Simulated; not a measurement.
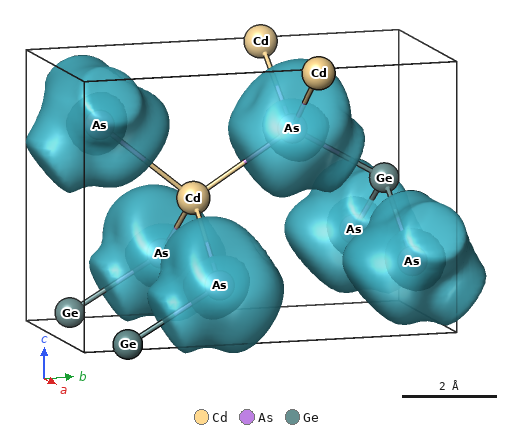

Figure. CdGeAs2. Isosurface of the electron localisation function at 0.55 (cyan), seen slightly off an axis. Core shells and regions of very low density are left out. Sticks mark near contacts.

Space group Pmn2₁; started from the II-IV-V2 ordering on zincblende lattice prototype, which need not be the ambient phase.

All numbers below come from DFT, r2SCAN+rVV10, plane waves, PAW.

In a PAW calculation such maps are meaningful between the atoms, not at the nuclei.

Input file:

```
crystal:
  lattice:
    - [4.1532702515, 0.0, 0.0]
    - [0.0, 8.3052189465, 0.0]
    - [0.0, 0.0, 5.8677306052]
  atoms:
    - { symbol: Cd, position: [0.0, 0.6304820322, -0.0162496767] }
    - { symbol: As, position: [0.5, 0.6343378791, 0.722995516] }
    - { symbol: Cd, position: [0.5, 0.3695179678, 0.4837503233] }
    - { symbol: As, position: [0.0, 0.3656621209, 0.222995516] }
    - { symbol: Ge, position: [0.0, 0.1167361361, 0.0199895416] }
    - { symbol: As, position: [0.5, 0.1207527865, 0.7732646191] }
    - { symbol: Ge, position: [0.5, 0.8832638639, 0.5199895416] }
    - { symbol: As, position: [0.0, 0.8792472135, 0.2732646191] }
kpoints:
  mp_grid: { grid: [6, 4, 4] }
hamiltonian:
  xc: r2scan
  dispersion: rvv10
scf:
  occupations: { method: fermi_dirac, width: 0.03 }
relax:
  f_tol: 0.01
  cell: {}
  max_steps: 120
output:
  write_density: true
  write_potential: true
  elf: true
  volumetric_format: npy
```

Command:

```sh
dft run input.yaml --threads 2 --pin off --max-ram 29491MiB --backend cpu --events-out ev --progress --plain --runs-dir out
```

Below, planes, directions and counts refer to the conventional cell (a = 4.14 Å, b = 8.33 Å, c = 5.87 Å, α = 90.00°, β = 90.00°, γ = 90.00°).

The fields are those of the relaxed geometry.

Question: Describe the localisation domains.

Answer: The ELF exceeds this value in four regions on As in which the atom's valence shell and bonds are merged, counted in one cell of 8 atoms. Regions shared between cells count once. Along the contacts the grid gives the following. Ge–As (2.37 Å): the ELF peaks at about 0.75 between the atoms; localised, covalent bonding. Cd–As (2.58 Å): the ELF is about 0.40 at the midpoint.

Time and hardware: the r2SCAN+rVV10 relaxation behind this (8 atoms in its input) took 2.9 min on 2 threads of AMD EPYC 7R13 (Zen 3), with a peak memory of 1.4 GiB. The host was shared with other jobs. The program was a development build.
